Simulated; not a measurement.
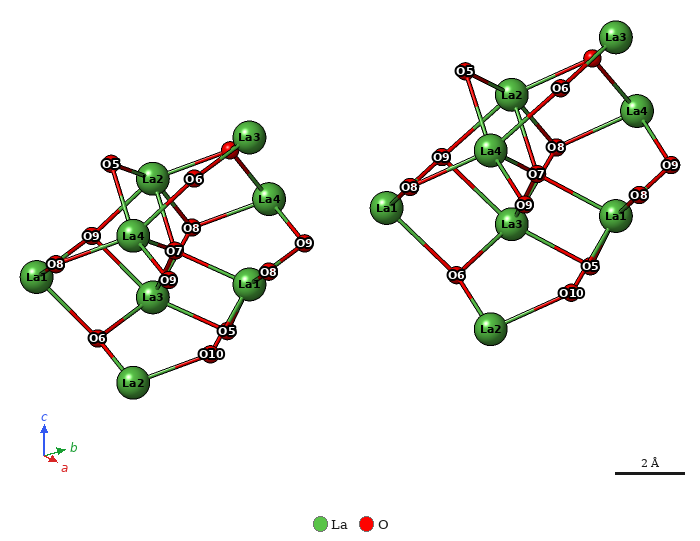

Two geometries of solid La2O3 (built on the corundum type), drawn at one scale. One is the start of a relaxation, the other its converged end. Style: ball-and-stick. Shown: the atoms within 5.0 Å of the atom that moves most (axes of the conventional cell (3 times the calculation's cell)), slightly off an axis. Lengths and directions refer to the drawn axes.

Theory: DFT, PBE, plane waves, PAW. Set-up: plane-wave cutoff 420 eV; k-point mesh 4 × 4 × 4; occupations fermi dirac; smearing width 0.02 eV; no spin polarisation; cell and atoms relaxed; force threshold 0.005 eV/Å.

**Which one is relaxed?**

The left one is the relaxed one. The largest moves relative to the cell, 0.11 Å, are those of O5, O6, O7, O8, O9 and O10. O7 goes along −a. Largest moves by element: O 0.11 Å, La 0.11 Å. Cell: a = b 6.739 → 6.257 Å (−7.2 %), c 18.331 → 15.806 Å (−13.8 %). Volume −25.7 %. Some distances before and after: La2–La3 3.850 → 3.530 Å, La1–O10 2.816 → 2.517 Å, La1–O7 2.606 → 2.408 Å. Bond angles that change, for instance: La1–O7–La4 119.4° → 112.7°, O5–La3–O9 162.3° → 156.0°, O5–La3–O6 102.6° → 107.7°. The space group stays R-3c (No. 167). After 6 accepted moves (9 points after the start) the energy has fallen by 4.314 eV per cell of the calculation. Largest force component: 0.28 eV/Å at the start, 0.00044 eV/Å at the end. Pressure: −17.53 GPa at the start and 0.00 GPa at the end. The line search rejected the trial step at point 4 of the run, counted from 0. The SCF was repeated twice at an unchanged geometry on a basis and grid sized afresh for the cell, which shifted the energy by 32.5 meV per cell of the calculation at most. Cost: 33 s on 2 threads of AMD EPYC 7R13 Processor (Zen 3), on a shared host, peak memory 0.84 GiB.
